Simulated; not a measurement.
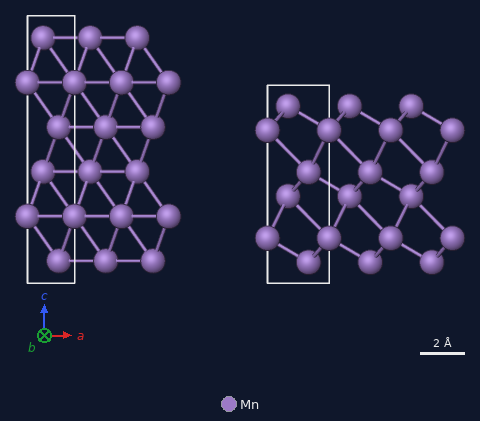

Two geometries of a crystal of Mn (built on the grey arsenic (A7)_166 type) (coarse preliminary run), drawn at one scale. One is the start of a relaxation, the other its converged end. Style: ball-and-stick. Shown: the conventional cell (3 times the calculation's cell), repeated 3 × 1 × 1 with one cell outlined, along the b axis. Lengths and directions refer to the drawn axes.

Computed with an electronic-structure code, DFT PBE, scalar-relativistic, plane waves, PAW. Set-up: plane-wave cutoff 420 eV; k-point mesh 6 × 6 × 6; occupations gaussian; smearing width 0.1 eV; no spin polarisation; cell and atoms relaxed; force threshold 0.04 eV/Å; at most 70 steps.

Q: Which one is relaxed?

A: The left one is the relaxed one. Case: grey arsenic (A7) type (R-3m, No. 166). The largest moves relative to the cell, 0.27 Å, are those of Mn atoms. Cell: a = b 3.237 → 2.470 Å (−23.7 %), c 9.003 → 12.168 Å (+35.2 %). Volume −21.2 %. Among the contacts that change: Mn–Mn 3.237 → 2.470 Å, Mn–Mn 2.166 → 2.479 Å, Mn–Mn 2.668 → 2.480 Å. Among the angles between lasting bonds that change: Mn–Mn–Mn 96.7° → 59.8°, Mn–Mn–Mn 93.4° → 120.2°, Mn–Mn–Mn 164.8° → 180.0°. The space group, which depends on the tolerance, stays R-3m (No. 166). The energy falls by 930 meV per atom in 12 accepted moves (14 points after the start). Largest force component: 0.19 eV/Å at the start, 0.0014 eV/Å at the end. Pressure: −12.58 GPa at the start and 0.04 GPa at the end. At 2 points the geometry stayed and the basis and grid were re-selected for the new cell (energy shift of 79.5 meV per atom at most each time). The run took of the order of 16 core-seconds on a shared host.
